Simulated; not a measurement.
Run report: Si16H (charge +1), geometry relaxation (part 2 of 3)

Continued. System: Si16H (defect cell, 17 atoms in the cell, total charge +1). Method: DFT PBE, scalar-relativistic, plane waves, PAW, no spin polarisation; cutoff 420 eV, 2×2×2 k-mesh, Gaussian smearing of 0.05 eV. It belongs to a series of runs on one base structure; here: end point B relaxed.

Geometry of the input (Å; fractional positions):
```
0.0000  5.4300  5.4300
5.4300  0.0000  5.4300
5.4300  5.4300  0.0000
Si 0.0000  0.0000  0.0000
Si 0.1250  0.1250  0.1250
Si -0.0000  0.0000  0.5000
Si 0.1250  0.1250  0.6250
Si -0.0000  0.5000  0.0000
Si 0.1250  0.6250  0.1250
Si -0.0000  0.5000  0.5000
Si 0.1250  0.6250  0.6250
Si 0.5000  -0.0000  0.0000
Si 0.6250  0.1250  0.1250
Si 0.5000  0.0000  0.5000
Si 0.6250  0.1250  0.6250
Si 0.5000  0.5000  0.0000
Si 0.6250  0.6250  0.1250
Si 0.5000  0.5000  0.5000
Si 0.6250  0.6250  0.6250
H  0.3625  0.3808  0.3805
```

Log, continued:
```
SCF iter   1: F=—  HF=-10192.481336 eV  |F-HF|=—  |Δ(HF+E_count)|=         —  Δρ=7.24e-3  dr2=1.51e-1  ethr=2.36e-4  ⟨swp⟩=1.8  Hψ=1555  notcnv=0  defer=68
preconditioner: auto → Resta (q_TF=auto, 2.086 Å⁻¹)  ε∞=5.2  [insulator: Δε(μ)=0.273 eV  Ē_g=8.073 eV  σ=0.050 eV  W_gap=1.00  n_scr=58 (ndim 8)  ℏωp=16.6 eV  f_vac=0.000  D(μ)=0.00/eV (n_scr^D=0)  ε∞_Penn≈5.2]
SCF iter   2: F=—  HF=-10192.461059 eV  |F-HF|=—  |Δ(HF+E_count)|=   2.03e-2  Δρ=3.91e-3  dr2=3.55e-2  ethr=2.36e-4  ⟨swp⟩=2.0  Hψ=371  notcnv=0  defer=68
SCF iter   3: F=—  HF=-10192.457491 eV  |F-HF|=—  |Δ(HF+E_count)|=   3.57e-3  Δρ=5.03e-4  dr2=6.95e-4  ethr=5.54e-5  ⟨swp⟩=2.6  Hψ=603  notcnv=0  defer=68
SCF iter   4: F=-10192.457552 eV  HF=-10192.457541 eV  |F-HF|=1.11e-5  |Δ(HF+E_count)|=   5.05e-5  Δρ=9.14e-5  dr2=3.06e-5  ethr=1.56e-7  ⟨swp⟩=3.0  Hψ=1407  notcnv=0
SCF 8 converged in 4 iterations: F = -10192.457552 eV  dr2 = 3.06e-5
  greatest PAW one-centre occupation: 0.638 electrons in one spin orbital (limit 2), on the Si atom at site 6 (counted from 0), in its partial waves of l = 0
relax step   8: F+E_penalty+E_count = -10192.45755214 eV  Δ(F+E_penalty+E_count) = -1.201e-1 eV  max|allowed force component| = 7.882e-1 eV/Å  Δτ_max = 0.1925 Å  (4 SCF iters, dr2 threshold 1.00e-4 eV, accepted)
SCF iter   1: F=—  HF=-10192.644325 eV  |F-HF|=—  |Δ(HF+E_count)|=         —  Δρ=6.69e-3  dr2=1.06e-1  ethr=1.44e-3  ⟨swp⟩=4.9  Hψ=1069  notcnv=0  defer=68
preconditioner: auto → Resta (q_TF=auto, 2.086 Å⁻¹)  ε∞=5.2  [insulator: Δε(μ)=0.189 eV  Ē_g=8.074 eV  σ=0.050 eV  W_gap=0.99  n_scr=58 (ndim 8)  ℏωp=16.6 eV  f_vac=0.000  D(μ)=0.17/eV (n_scr^D=0)  ε∞_Penn≈5.2]
SCF iter   2: F=—  HF=-10192.625944 eV  |F-HF|=—  |Δ(HF+E_count)|=   1.84e-2  Δρ=3.59e-3  dr2=2.77e-2  ethr=1.65e-4  ⟨swp⟩=1.9  Hψ=488  notcnv=0  defer=68
SCF iter   3: F=—  HF=-10192.620901 eV  |F-HF|=—  |Δ(HF+E_count)|=   5.04e-3  Δρ=2.80e-4  dr2=2.99e-4  ethr=4.33e-5  ⟨swp⟩=2.0  Hψ=509  notcnv=0  defer=68
SCF iter   4: F=-10192.620930 eV  HF=-10192.620928 eV  |F-HF|=2.04e-6  |Δ(HF+E_count)|=   2.73e-5  Δρ=8.50e-5  dr2=2.83e-5  ethr=1.56e-7  ⟨swp⟩=3.0  Hψ=1404  notcnv=0
SCF 9 converged in 4 iterations: F = -10192.620930 eV  dr2 = 2.83e-5
  greatest PAW one-centre occupation: 0.641 electrons in one spin orbital (limit 2), on the Si atom at site 7 (counted from 0), in its partial waves of l = 0
relax step   9: F+E_penalty+E_count = -10192.62093019 eV  Δ(F+E_penalty+E_count) = -1.634e-1 eV  max|allowed force component| = 2.083e-1 eV/Å  Δτ_max = 0.1968 Å  (4 SCF iters, dr2 threshold 1.00e-4 eV, accepted)
SCF iter   1: F=—  HF=-10192.651518 eV  |F-HF|=—  |Δ(HF+E_count)|=         —  Δρ=6.76e-3  dr2=8.84e-2  ethr=2.09e-3  ⟨swp⟩=4.0  Hψ=1043  notcnv=0  defer=69
preconditioner: auto → Resta (q_TF=auto, 2.086 Å⁻¹)  ε∞=5.2  [insulator: Δε(μ)=0.171 eV  Ē_g=8.075 eV  σ=0.050 eV  W_gap=0.98  n_scr=58 (ndim 8)  ℏωp=16.6 eV  f_vac=0.000  D(μ)=0.31/eV (n_scr^D=0)  ε∞_Penn≈5.2]
SCF iter   2: F=—  HF=-10192.643746 eV  |F-HF|=—  |Δ(HF+E_count)|=   7.77e-3  Δρ=3.76e-3  dr2=2.76e-2  ethr=1.38e-4  ⟨swp⟩=1.8  Hψ=479  notcnv=0  defer=69
SCF iter   3: F=—  HF=-10192.640790 eV  |F-HF|=—  |Δ(HF+E_count)|=   2.96e-3  Δρ=1.89e-4  dr2=1.21e-4  ethr=4.31e-5  ⟨swp⟩=2.0  Hψ=405  notcnv=0  defer=69
SCF iter   4: F=—  HF=-10192.640840 eV  |F-HF|=—  |Δ(HF+E_count)|=   4.99e-5  Δρ=6.90e-5  dr2=1.54e-5  ethr=1.89e-7  ⟨swp⟩=2.0  Hψ=560  notcnv=0  defer=69
SCF iter   5: F=-10192.640850 eV  HF=-10192.640850 eV  |F-HF|=1.50e-7  |Δ(HF+E_count)|=   9.86e-6  Δρ=1.27e-5  dr2=9.69e-7  ethr=4.73e-9  ⟨swp⟩=4.6  Hψ=1200  notcnv=0
SCF 10 converged in 5 iterations: F = -10192.640850 eV  dr2 = 9.69e-7
relax step  10: F+E_penalty+E_count = -10192.64085033 eV  Δ(F+E_penalty+E_count) = -1.992e-2 eV  max|allowed force component| = 1.061e-1 eV/Å  Δτ_max = 0.2000 Å  (5 SCF iters, dr2 threshold 3.03e-6 eV, accepted)
SCF iter   1: F=—  HF=-10192.643311 eV  |F-HF|=—  |Δ(HF+E_count)|=         —  Δρ=1.19e-3  dr2=3.02e-3  ethr=4.49e-5  ⟨swp⟩=3.9  Hψ=916  notcnv=0  defer=68
preconditioner: auto → Resta (q_TF=auto, 2.086 Å⁻¹)  ε∞=5.2  [insulator: Δε(μ)=0.193 eV  Ē_g=8.078 eV  σ=0.050 eV  W_gap=0.99  n_scr=58 (ndim 8)  ℏωp=16.6 eV  f_vac=0.000  D(μ)=0.17/eV (n_scr^D=0)  ε∞_Penn≈5.2]
SCF iter   2: F=—  HF=-10192.643025 eV  |F-HF|=—  |Δ(HF+E_count)|=   2.85e-4  Δρ=6.63e-4  dr2=9.29e-4  ethr=4.72e-6  ⟨swp⟩=1.0  Hψ=456  notcnv=0  defer=68
SCF iter   3: F=—  HF=-10192.642906 eV  |F-HF|=—  |Δ(HF+E_count)|=   1.20e-4  Δρ=4.02e-5  dr2=6.84e-6  ethr=1.45e-6  ⟨swp⟩=2.0  Hψ=434  notcnv=0  defer=68
SCF iter   4: F=—  HF=-10192.642890 eV  |F-HF|=—  |Δ(HF+E_count)|=   1.54e-5  Δρ=1.29e-5  dr2=8.74e-7  ethr=1.07e-8  ⟨swp⟩=2.2  Hψ=590  notcnv=0  defer=68
SCF iter   5: F=-10192.642891 eV  HF=-10192.642891 eV  |F-HF|=1.62e-8  |Δ(HF+E_count)|=   3.05e-7  Δρ=2.89e-6  dr2=5.12e-8  ethr=1.56e-10  ⟨swp⟩=3.1  Hψ=1479  notcnv=0
SCF 11 converged in 5 iterations: F = -10192.642891 eV  dr2 = 5.12e-8
  greatest PAW one-centre occupation: 0.641 electrons in one spin orbital (limit 2), on the Si atom at site 6 (counted from 0), in its partial waves of l = 0
relax step  11: F+E_penalty+E_count = -10192.64289056 eV  Δ(F+E_penalty+E_count) = -2.040e-3 eV  max|allowed force component| = 3.603e-2 eV/Å  Δτ_max = 0.0325 Å  (5 SCF iters, accepted)
SCF iter   1: F=—  HF=-10192.643492 eV  |F-HF|=—  |Δ(HF+E_count)|=         —  Δρ=5.62e-4  dr2=7.43e-4  ethr=1.10e-5  ⟨swp⟩=2.5  Hψ=848  notcnv=0  defer=68
preconditioner: auto → Resta (q_TF=auto, 2.086 Å⁻¹)  ε∞=5.2  [insulator: Δε(μ)=0.180 eV  Ē_g=8.079 eV  σ=0.050 eV  W_gap=0.99  n_scr=58 (ndim 8)  ℏωp=16.6 eV  f_vac=0.000  D(μ)=0.26/eV (n_scr^D=0)  ε∞_Penn≈5.2]
SCF iter   2: F=—  HF=-10192.643398 eV  |F-HF|=—  |Δ(HF+E_count)|=   9.37e-5  Δρ=3.11e-4  dr2=2.31e-4  ethr=1.16e-6  ⟨swp⟩=1.0  Hψ=456  notcnv=0  defer=68
SCF iter   3: F=—  HF=-10192.643356 eV  |F-HF|=—  |Δ(HF+E_count)|=   4.18e-5  Δρ=2.03e-5  dr2=1.77e-6  ethr=3.62e-7  ⟨swp⟩=2.2  Hψ=537  notcnv=0  defer=68
SCF iter   4: F=—  HF=-10192.643334 eV  |F-HF|=—  |Δ(HF+E_count)|=   2.21e-5  Δρ=5.45e-6  dr2=1.95e-7  ethr=1.56e-10  ⟨swp⟩=5.2  Hψ=1362  notcnv=0
SCF iter   5: F=-10192.643334 eV  HF=-10192.643334 eV  |F-HF|=2.62e-9  |Δ(HF+E_count)|=   5.09e-8  Δρ=1.41e-6  dr2=1.33e-8  ethr=1.56e-10  ⟨swp⟩=4.0  Hψ=1157  notcnv=0
SCF 12 converged in 5 iterations: F = -10192.643334 eV  dr2 = 1.33e-8
relax step  12: F+E_penalty+E_count = -10192.64333434 eV  Δ(F+E_penalty+E_count) = -4.438e-4 eV  max|allowed force component| = 1.533e-2 eV/Å  Δτ_max = 0.0178 Å  (5 SCF iters, accepted)
```

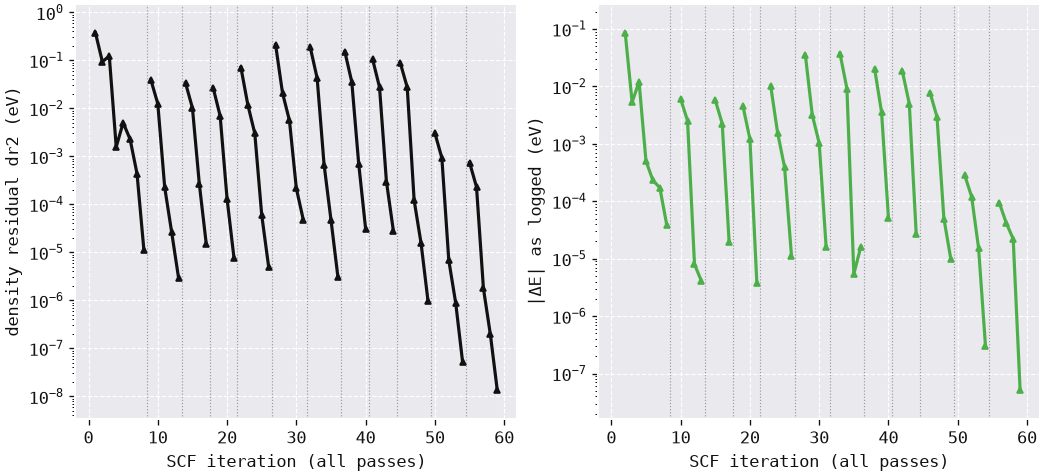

Convergence of the self-consistent field: density residual dr2 and size of the energy change against the SCF iteration. The dotted lines part the SCF passes of the relaxation: geometry steps, rejected trials and re-solves on a re-selected basis. The 12 passes take 4 to 8 iterations each, 59 in all.

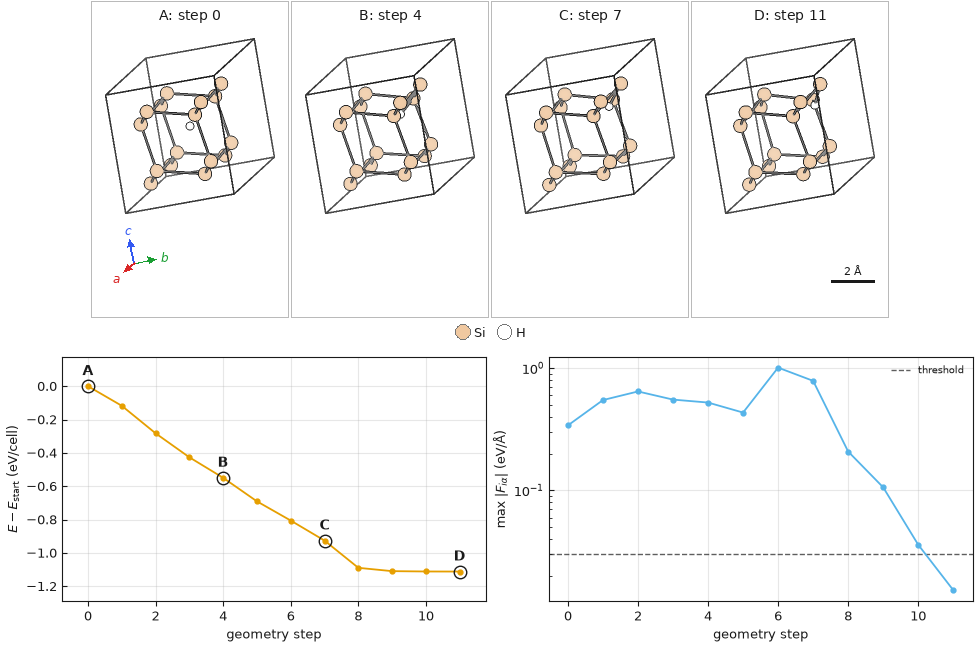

Frames of the relaxation (ball-and-stick view of the cell of the calculation (origin shifted), seen slightly off an axis) above the curves, on which the letters mark them (the first geometry is step 0 here and step 1 in the log).

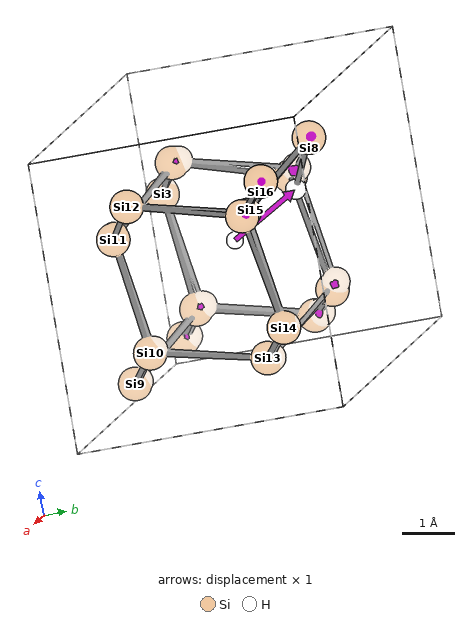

Start (faint) and end (solid) with the displacements as pink arrows, at true length (ball-and-stick view of the cell of the calculation (origin shifted), seen slightly off an axis). After 11 geometry steps the energy has fallen by 1.112 eV per cell of the calculation. Largest force component: 0.34 eV/Å at the start, 0.015 eV/Å at the end. The atom that moves furthest is H17 (1.53 Å). Largest moves by element: H 1.53 Å, Si 0.34 Å. The cell stays as it was. Among the contacts that change: Si8–H17 2.655 → 1.607 Å, Si7–H17 2.273 → 1.607 Å, Si7–Si8 2.351 → 2.937 Å, Si3–Si8 2.351 → 2.323 Å. New near contacts form: Si7–H17 (2.27 → 1.61 Å), Si8–H17 (2.65 → 1.61 Å). Among the angles that change: Si7–Si16–Si15 109.5° → 95.8°, Si4–Si3–Si8 109.5° → 99.7°, Si8–Si15–Si16 109.5° → 103.3°. (Atoms are counted from 1 in the order of the input.)

```
SCF converged after 5 iterations
Free energy (F): -10192.643334 eV
Harris-Foulkes:  -10192.643334 eV  (|F-HF|=2.62e-9)
Internal energy: -10192.643051 eV  (E = F + TS)
E sigma→0 (E₀):  -10192.643193 eV
Entropy (-TS):   -0.000283 eV (-0.017 meV/atom)
Fermi energy:    6.313295 eV
--- Per-component energies (eV) ---
  E_band       = 73.575479
  E_kinetic    = 656.636426
  E_local      = -454.906972  (includes V_loc(G=0)·N_el)
  E_nonlocal   = 414.623639
  E_hartree    = 124.294975
  E_xc         = -884.871114
  E_vxc        = -750.417400  (∫ρ·V_xc dr)
  E_paw        = -8205.705110  (= ΣΔE_a)
  E_vpaw       = -40.948816  (= ΣTr[D̂ρ^β])
  E_aug_tail   = -0.001177  (compensation charges beyond the density's cutoff)
  E_ewald      = -1842.713718
  E_smearing   = -0.000283  (= −TS)
  E_closure    = 0.000000  (closes the sum)
  E_deformation_potential = 12.670618  (in the stress; not in F)
  Σ components = -10192.643334   (vs F -10192.643334, Δ=0.00e0)
--- Forces (eV/Å), atoms counted from 1 ---
  atom   1  Si    -0.00920085     0.00615594    -0.00275922
  atom   2  Si     0.00183435    -0.01073875    -0.00672912
  atom   3  Si    -0.00433848     0.01532740     0.01065016
  atom   4  Si     0.01381890    -0.00566791    -0.00132737
  atom   5  Si     0.00044107     0.01040618     0.01384872
  atom   6  Si     0.00821590     0.00030649    -0.00452027
  atom   7  Si    -0.00679699    -0.00667227     0.00815031
  atom   8  Si     0.00167457    -0.00896004    -0.00877197
  atom   9  Si     0.00892463     0.00369718    -0.00229825
  atom  10  Si     0.00012471     0.00283334     0.01072218
  atom  11  Si    -0.00561138    -0.00458524    -0.00890664
  atom  12  Si    -0.00576267     0.00055106     0.00072855
  atom  13  Si     0.00122442    -0.00971547    -0.00717198
  atom  14  Si    -0.01113204    -0.00275558    -0.00283942
  atom  15  Si     0.01209341    -0.00237494     0.00214906
  atom  16  Si    -0.00475393     0.01222179     0.00244089
  atom  17  H     -0.00076140    -0.00003366    -0.00335261
  max |Σ_I F_I| component: 1.30e-5 eV/Å
--- Relaxed structure (12 steps of the walk, 12 accepted, 0 SCFs on fresh bases) ---
  F+E_penalty+E_count = -10192.64333434 eV   max|allowed force component| = 1.533e-2 eV/Å
  atoms:
    - { symbol: Si, position: [0.008168045810798856, -0.015393796335253467, -0.0032744225323169444] }
    - { symbol: Si, position: [0.14017883998660433, 0.1042743103181365, 0.11814187056014235] }
    - { symbol: Si, position: [0.008040229049703631, -0.0030089060133116157, 0.49125809819634253] }
    - { symbol: Si, position: [0.14070069726438306, 0.10625295378321832, 0.6234915604260799] }
    - { symbol: Si, position: [0.002321685303749904, 0.47686880006919685, -0.006912623376104515] }
    - { symbol: Si, position: [0.13421922435085826, 0.6112911105425953, 0.10151924820325303] }
    - { symbol: Si, position: [0.001890886189323926, 0.4737844465621161, 0.47400832327818243] }
    - { symbol: Si, position: [0.15834752304052885, 0.6296168925492258, 0.6300726276460624] }
    - { symbol: Si, position: [0.5123026898339709, -0.010910094338317744, -0.003909579699603621] }
    - { symbol: Si, position: [0.6356954944823845, 0.11463269402166881, 0.11959606308501575] }
    - { symbol: Si, position: [0.5137721340653383, -0.0005228069877304953, 0.4917351679908241] }
    - { symbol: Si, position: [0.6349789238681833, 0.11917226572246759, 0.6237776067799887] }
    - { symbol: Si, position: [0.5077994323791262, 0.48712434132922944, 0.002231445853169922] }
    - { symbol: Si, position: [0.6297004905406332, 0.6167078404231974, 0.12438603788335456] }
    - { symbol: Si, position: [0.5306331912217481, 0.492201291941133, 0.4977829866534834] }
    - { symbol: Si, position: [0.6387992643080239, 0.6269128022415774, 0.6294928307833952] }
    - { symbol: H, position: [0.16499204830464115, 0.5517482341708515, 0.4670747282687318] }
```

Trajectory as extended XYZ (Å, eV, eV/Å), 12 frames, from step=1 to step=12:
```
17
Lattice="0.0000 5.4300 5.4300 5.4300 0.0000 5.4300 5.4300 5.4300 0.0000" Properties=species:S:1:pos:R:3:forces:R:3 step=1 energy=-10191.53133
Si    0.0000    0.0000    0.0000    0.0039   0.0013   0.0022
Si    1.3575    1.3575    1.3575    0.0034  -0.0157  -0.0169
Si    2.7150    2.7150    0.0000    0.0111   0.0181  -0.0027
Si    4.0725    4.0725    1.3575   -0.0025  -0.0103  -0.0266
Si    2.7150    0.0000    2.7150    0.0116  -0.0039   0.0199
Si    4.0725    1.3575    4.0725   -0.0028  -0.0254  -0.0111
Si    5.4300    2.7150    2.7150   -0.3407   0.3141   0.3127
Si    6.7875    4.0725    4.0725    0.0118  -0.0053  -0.0065
Si    0.0000    2.7150    2.7150    0.0049   0.0117   0.0130
Si    1.3575    4.0725    4.0725   -0.0413  -0.0053  -0.0056
Si    2.7150    5.4300    2.7150    0.1879  -0.1843   0.2274
Si    4.0725    6.7875    4.0725   -0.0018   0.0211  -0.0002
Si    2.7150    2.7150    5.4300    0.1891   0.2303  -0.1854
Si    4.0725    4.0725    6.7875   -0.0023   0.0005   0.0196
Si    5.4300    5.4300    5.4300   -0.2782  -0.2044  -0.2042
Si    6.7875    6.7875    6.7875    0.0431  -0.0311  -0.0303
H     4.1334    4.0346    4.0361    0.2029  -0.1114  -0.1052
```

The PBE relaxation behind this (17 atoms in its input) needed 1.9 min (wall time) on one thread of Arm Neoverse N1, with a peak memory of 0.54 GiB. The command was `dft run input.yaml --threads 1 --pin off --max-ram 3072MiB --backend cpu --events-out ev --progress --plain --runs-dir out`. The host was shared with other jobs. The program was a development build.
